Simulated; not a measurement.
System: Sc, space group Fd-3m (No. 227).

Starting cell:
```yaml
crystal:
  lattice:
    - [0.00000, 3.51890, 3.51890]
    - [3.51890, 0.00000, 3.51890]
    - [3.51890, 3.51890, 0.00000]
  atoms:
    - { symbol: Sc, position: [0.12500, 0.12500, 0.12500] }
    - { symbol: Sc, position: [0.87500, 0.87500, 0.87500] }
```

Input of one of the runs behind the figure:
```
crystal:
  lattice:
    - [0.0, 3.4713423005, 3.4713423005]
    - [3.4713423005, 0.0, 3.4713423005]
    - [3.4713423005, 3.4713423005, 0.0]
  atoms:
    - { symbol: Sc, position: [0.125, 0.125, 0.125], spin: 1.227 }
    - { symbol: Sc, position: [0.875, 0.875, 0.875], spin: 1.227 }
hamiltonian:
  xc: r2scan
  pseudopotentials:
    kind: paw
    paw:
      Sc: "pseudopotentials/Sc.paw"
basis:
  ecutwfc: 500
  fft_grid_basis: typed
kpoints:
  mp_grid: { grid: [9, 9, 9], shift: [0, 0, 0] }
magnetization:
  spin_polarized: true
scf:
  occupations: { method: fermi_dirac, width: 0.05 }
  lower_state_search: "off"
output:
  stress: true
```

Launched with:
```bash
dft run input.yaml --threads 2 --pin off --max-ram 6144MiB --backend cpu --events-out ev --progress --plain --runs-dir out
```

Method: plane-wave DFT, scalar-relativistic PAW made under PBE with cores redone for the functional, no dispersion; the given relaxed cell is scaled uniformly, energy at zero smearing counts from the unscaled cell, pressure at the given Fermi-Dirac smearing is positive in compression. Level: r2SCAN, spin-polarised. The state reached is ferromagnetic.

| setting | value |
| --- | --- |
| wave cutoff | 500 eV |
| smearing width | 0.05 eV |
| k mesh | 9×9×9 |

V(given) is 43.57 Å³/atom.

Predict the energy change per atom, pressure and largest site moment against V/V(given). The V/V(given) takes the values 0.88, 0.92, 0.96, 1.00, 1.04, 1.08, 1.12.

The energy change per atom is 20.55 meV at V/V(given) 0.88 and 18.34 meV at 1.12; the lowest computed point is at V/V(given) 1.00 (0.00 meV), in a single well. The pressure falls from 1.45 GPa at V/V(given) 0.88 to −1.23 GPa at 1.12, and changes sign near 1.00. The largest site moment rises from 1.10 μB at V/V(given) 0.88 to 1.28 μB at 1.12. The volume at zero pressure from a fit of the pressures is 43.5 Å³/atom.

```
V/V(given)  energy change per atom (meV)  pressure (GPa)  largest site moment (μB)
      0.88                         20.55            1.45                      1.10
      0.92                          8.56            0.87                      1.14
      0.96                          2.47            0.41                      1.18
      1.00                          0.00            0.00                      1.22
      1.04                          1.54           -0.43                      1.25
      1.08                          7.74           -0.85                      1.27
      1.12                         18.34           -1.23                      1.28
```

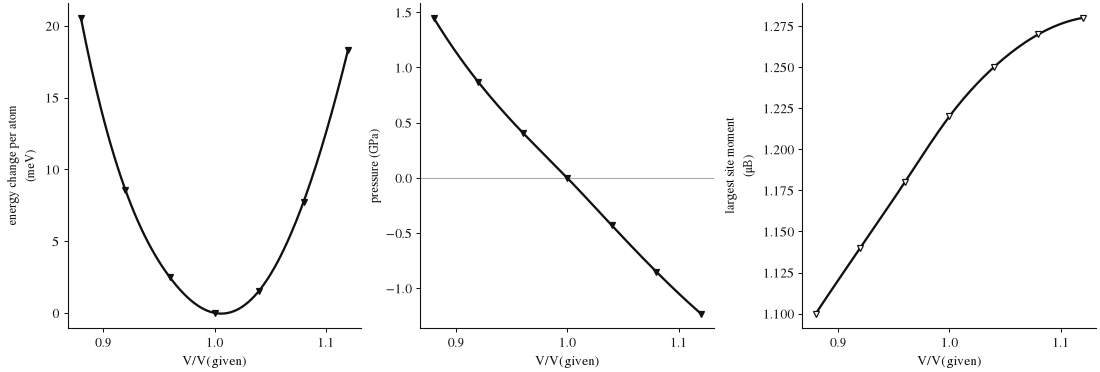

Caveats: search for a lower magnetic state is off.

Time and hardware: 7 timed runs behind this (r2SCAN equation of state; inputs of 2 atoms) needed 18 to 23 s of wall time each (median 20 s), on 2 threads of Arm Neoverse V2. The hosts were shared, so the times are rough. The program was a development build.
